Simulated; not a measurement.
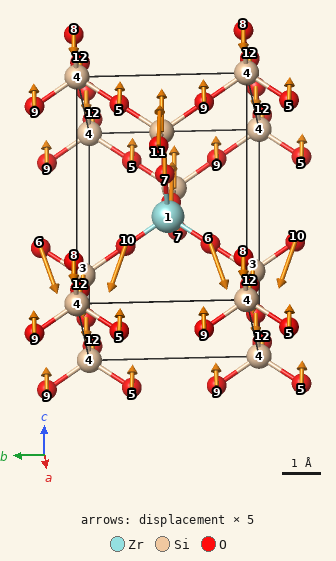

A relaxation of a crystal of ZrSi$_{3}$O$_{8}$ (a generated structure, set up in P-4m2) (coarse preliminary run). The starting structure is drawn; orange arrows show the displacements (the part carried along by the change of the cell is left out), 5 times their true length.

Style: ball-and-stick. Shown: the cell of the calculation, from a free direction.

Theory: DFT PBE, scalar-relativistic, plane waves, PAW.

Input
```yaml
crystal:
  lattice:
    - [4.57030793, 0.0, 0.0]
    - [0.0, 4.57030793, 0.0]
    - [0.0, 0.0, 6.46339146]
  atoms:
    - { symbol: Zr, position: [0.5, 0.5, 0.5] }
    - { symbol: Si, position: [0.0, 0.5, 0.75] }
    - { symbol: Si, position: [0.5, 0.0, 0.25] }
    - { symbol: Si, position: [0.0, 0.0, 0.0] }
    - { symbol: O, position: [0.0, 0.75, 0.875] }
    - { symbol: O, position: [0.5, 0.25, 0.375] }
    - { symbol: O, position: [0.25, 0.5, 0.625] }
    - { symbol: O, position: [0.75, 0.0, 0.125] }
    - { symbol: O, position: [0.0, 0.25, 0.875] }
    - { symbol: O, position: [0.5, 0.75, 0.375] }
    - { symbol: O, position: [0.75, 0.5, 0.625] }
    - { symbol: O, position: [0.25, 0.0, 0.125] }
basis:
  ecutwfc: 420
kpoints:
  mp_grid: { grid: [4, 4, 4] }
hamiltonian:
  xc: pbe
scf:
  occupations: { method: gaussian, width: 0.1 }
  lower_state_search: "off"
output:
  forces: true
  stress: true
  eigenvalues: true
relax:
  adjacent_minimum: "off"
  f_tol: 0.04
  max_steps: 70
  cell: { stress_tol: 0.4 }
```

Command:
```bash
dft run input.yaml --threads 1 --pin off --max-ram 2560MiB --backend cpu --events-out ev --progress --plain --runs-dir out
```

> Describe the change and its energy.

The largest moves relative to the cell, 0.28 Å, are those of O6, O7, O10 and O11. O11 goes along [1 0 2]. By element the largest moves are O 0.28 Å, Si 0.24 Å. Zr stays in place. The volume changes by +79.9 %, with a = b 4.570 → 5.506 Å (+20.5 %), c 6.463 → 8.009 Å (+23.9 %). Some distances before and after: Zr1–Si2 2.799 → 3.554 Å, Zr1–O10 1.399 → 1.937 Å, Si2–Si4 2.799 → 3.266 Å, Si2–O5 1.399 → 1.635 Å. Among the angles between lasting bonds that change: O6–Zr1–O10 109.5° → 98.4°, O5–Si4–O9 109.5° → 115.6°, O6–Zr1–O7 109.5° → 115.3°. The space group stays P-4m2 (No. 115). After 11 accepted moves (14 points after the start) the energy has fallen by 5033 meV per atom. The largest force component goes from 32 to 0.018 eV/Å. The pressure goes from 237.76 to 0.11 GPa. The line search rejected the trial step at point 6 of the run, counted from 0. At 2 points the geometry stayed and the basis and grid were re-selected for the new cell (energy shift of 277 meV per atom at most each time).

Time and hardware: the PBE cell relaxation behind this (12 atoms in its input) took 3.8 min of wall time on one thread of Arm Neoverse V1, with a peak memory of 0.52 GiB. The host was shared with other jobs. The program was a development build.
